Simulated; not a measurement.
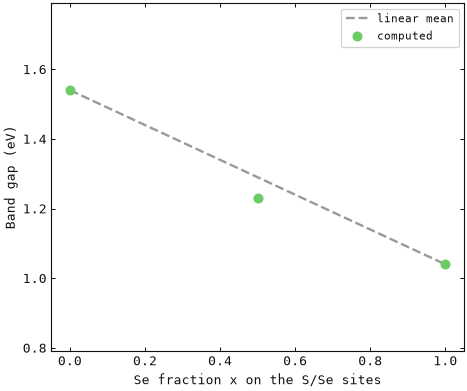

Band gap against composition for ordered alloys between CdS (x = 0) and CdSe (x = 1) on the zincblende lattice, each cell relaxed with r2SCAN. Gaps are the smallest over the k points computed, and direct or indirect in the zone of each ordered cell. Method: r2SCAN, built-in PAW set, no spin polarisation, no spin-orbit coupling.

### How large is the bowing?

With b = (linear mean − gap)/[x(1 − x)], the cells give 0.2 eV for Cd2SeS (CuAu order).

```
  cell     x  atoms         space group  volume (Å³/atom)  gap (eV)    kind
   CdS  0.00      2               F-43m             25.39      1.54  direct
Cd2SeS  0.50      4  P-4m2 (CuAu order)             27.07      1.23  direct
  CdSe  1.00      2               F-43m             28.87      1.04  direct
```

The end compounds differ by 4.4 % in lattice parameter (cube root of the volume). Small ordered cells aren't random alloys; their gaps depend on the ordering. The PAW data sets were made with another functional. LDA, GGA and most meta-GGA functionals understate gaps. Cd2SeS and CdSe: spin-orbit coupling is left out, which matters for Se. The usual form of CdS is wurtzite, though both occur. Cd2SeS: the cell was built by a generator and needn't be a form met in nature. The usual form of CdSe is wurtzite, though both occur.

Run times: 3 timed runs behind this (r2SCAN single point; inputs of 2 to 4 atoms) took 3 to 17 s of wall time each, on 2 to 4 threads of Arm Neoverse V1 or Intel Xeon at 2.7 GHz (where recorded). Launch command of the longest: `dft run input.yaml --threads 2 --pin off --max-ram 2211MiB --backend cpu --events-out ev --progress --plain --runs-dir out`. Some hosts were shared, and the program was a development build.
